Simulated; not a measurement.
**Single-point calculation, with input and output: LaCoO3**

LaCoO3 (5 atoms in the cell), set up with DFT, PBE, plane waves, PAW, Ueff = 3.3 eV on Co d.

The structure was built on a prototype by a generator; it need not be a known phase.

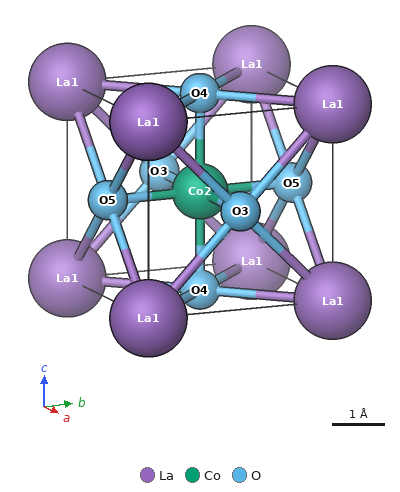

Figure 1. The structure (ball-and-stick view of the cell of the calculation, seen slightly off an axis; atoms are numbered from 1 in the order of the input).

**The input**
```yaml
crystal:
  lattice:
    - [3.8776909706, 0.0, 0.0]
    - [0.0, 3.8776909706, 0.0]
    - [0.0, 0.0, 3.8776909706]
  atoms:
    - { symbol: La, position: [0.0, 0.0, 0.0] }
    - { symbol: Co, position: [0.5, 0.5, 0.5], spin: 4.0 }
    - { symbol: O, position: [0.0, 0.5, 0.5] }
    - { symbol: O, position: [0.5, 0.5, 0.0] }
    - { symbol: O, position: [0.5, 0.0, 0.5] }
basis:
  ecutwfc: 420
  ecutrho_ratio: 4
kpoints:
  mp_grid: { grid: [6, 6, 6] }
hamiltonian:
  xc: pbe
  hubbard: { sites: [{ species: Co, l: d, u_eff: 3.3 }] }
scf:
  occupations: { method: gaussian, width: 0.05 }
  convergence: { dr2_threshold: 0.0 }
  max_iter: 50
output:
  forces: true
  stress: true
magnetization:
  spin_polarized: true
```

Command:
```bash
dft run input.yaml --threads 4 --pin off --max-ram 8192MiB --backend cpu --events-out ev --progress --plain --runs-dir out
```

**The program's output**
```
Error: invalid value for `scf.convergence.dr2_threshold`: must be finite and > 0; got 0 eV
```

**What the run reported**

- outcome: refused by the program
- space group (tolerance 0.01 Å): Pm-3m (221)
- hardware: 4 threads of Intel Xeon (Granite Rapids), 32 GiB of memory available, shared host

**What went wrong**

This input holds a deliberate fault: a threshold that can't be met (`scf.convergence.dr2_threshold`). The program refused the input: “invalid value for `scf.convergence.dr2_threshold`: must be finite and > 0; got 0 eV”

Timing: the run behind this (5 atoms in its input) lasted 0.02 s of wall time on 4 threads of Intel Xeon 6975P-C (Granite Rapids). The machine was shared, and the program was a development build.
